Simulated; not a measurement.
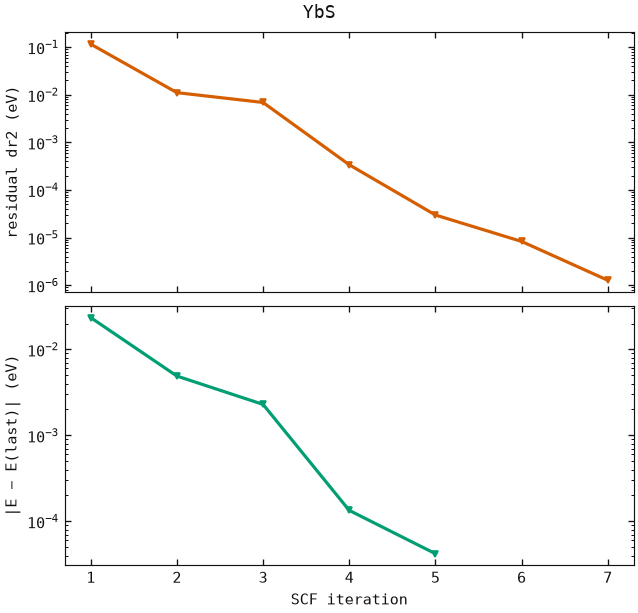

The plot shows the SCF iterations of a calculation: density residual dr2, distance of the Harris–Foulkes energy from its last value. Energy differences below 3 × 10⁻⁶ eV aren't drawn. The starting density is a sum of atomic densities corrected by a trained network.

YbS (4 atoms in the cell), run with an electronic-structure code.

```
crystal:
  lattice:
    - [3.915959146205, 0.0, 0.0]
    - [-1.957979573103, 3.391320100796, 0.0]
    - [0.0, 0.0, 6.8100233667]
  atoms:
    - { symbol: Yb, position: [0.0, 0.0, 0.0] }
    - { symbol: Yb, position: [0.0, 0.0, 0.5] }
    - { symbol: S, position: [0.3333333333333, 0.6666666666667, 0.25] }
    - { symbol: S, position: [0.6666666666667, 0.3333333333333, 0.75] }
  symmetry: { detect: false }
basis:
  ecutwfc: "36.7 Ry"
  ecutrho_ratio: 4
kpoints:
  mp_grid: { grid: [10, 10, 6] }
hamiltonian:
  xc: pbe
scf:
  occupations: { method: gaussian, width: 0.05 }
output:
  forces: true
  stress: true
  write_density: true
  write_potential: true
  elf: true
  volumetric_format: npy
```

Command:
```bash
dft run input.yaml --threads 2 --pin off --max-ram 2662MiB --backend cpu --events-out ev --progress --plain --runs-dir out
```

Q: How did this run end?

A: It did not finish: the time limit cut it off after 7 iterations. The residual is still falling at the last step (down to 1.3 × 10⁻⁶).

Time and hardware: the run behind this (4 atoms in its input) was stopped at its time limit after 70 s of wall time on 2 threads of Arm Neoverse V2, with a peak memory of 1 GiB. The host was shared with other jobs. The program was a development build.
